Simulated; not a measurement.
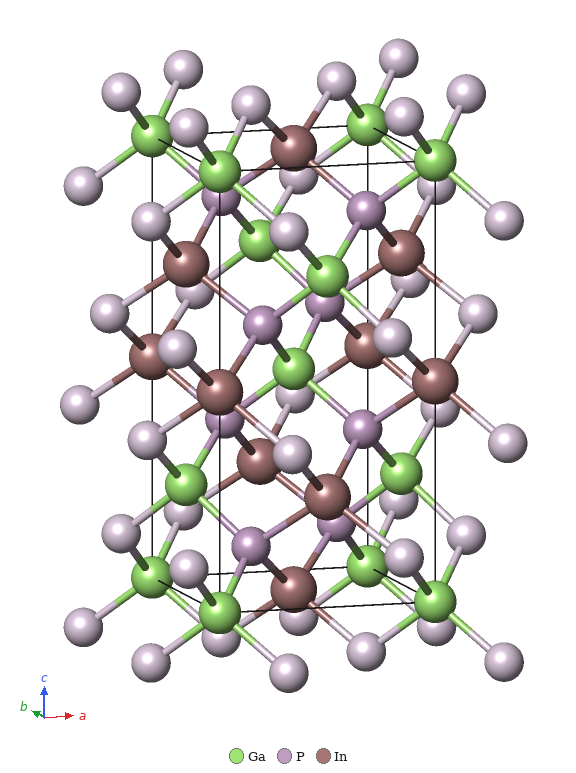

The crystal in a ball-and-stick representation, seen slightly off an axis. One conventional unit cell is framed, with atoms on its boundary repeated. Every bond is drawn to its end, so some atoms lie outside the box, in fainter colours.

InGaP$_{2}$, chalcopyrite, space group I-42d (No. 122), a = 5.691 Å, b = 5.691 Å, c = 11.284 Å, α = 90.00°, β = 90.00°, γ = 90.00°. The structure comes from a structure type filled with these elements by a generator (whether the compound takes this form wasn't checked). Earlier steps of the study, as a rule a relaxation of our own, may have changed the cell and positions, so they can lie some per cent off the listed ones. It was the input of a calculation with the program.

This one geometry was computed with an electronic-structure code (DFT, plane waves, PAW) at five levels of theory: PBE, HSE06, PBE with spin-orbit coupling, PBE0 and r2SCAN. It was relaxed beforehand with r2SCAN.

Question: Which level gives the highest pressure at this volume, and what does that say about its equilibrium volume?

Answer: Highest: PBE (2.0 GPa) and PBE with spin-orbit coupling (2.0 GPa), which points to the largest equilibrium volume. Lowest, with the smallest volume: HSE06 (0.1 GPa), PBE0 (-0.1 GPa) and r2SCAN (0.0 GPa). Levels within 0.5 GPa of each other can't be told apart.

Question: How does the band gap change with the level of theory?

Answer: PBE with spin-orbit coupling: a gap of 1.09 eV, direct; PBE: a gap of 1.11 eV, direct; r2SCAN: a gap of 1.59 eV, direct; HSE06: a gap of 1.97 eV, direct; PBE0: a gap of 2.58 eV, direct.

Question: Collect the results in a table.

Answer:
| level | cutoff (eV) | k-mesh of the run's cell | gap (eV) | pressure (GPa) |
| --- | --- | --- | --- | --- |
| PBE | 420 | 6×6×6 | 1.11 | 2.0 |
| HSE06 | 420 | 4×4×4 | 1.97 | 0.1 |
| PBE with spin-orbit coupling | 420 | 6×6×6 | 1.09 | 2.0 |
| PBE0 | 420 | 4×4×4 | 2.58 | -0.1 |
| r2SCAN | 500 | 6×6×6 | 1.59 | 0.0 |

Gaps are taken on the k-mesh, the band path or extra points of each run.

Time and hardware: 5 timed runs behind this (inputs of 8 atoms) took 16 s to 3.3 min of wall time each (median 74 s), on 4 threads of Arm Neoverse V1. Of these: PBE band structure, 16 s; r2SCAN single point, 17 s; PBE0 single point, 3.3 min; HSE06 single point, 3.3 min. Launch command: `dft run input.yaml --threads 4 --pin off --max-ram 6451MiB --backend cpu --events-out ev --progress --plain --runs-dir out`. Each time covers all that its run computed. The hosts were shared, and the program was a development build.
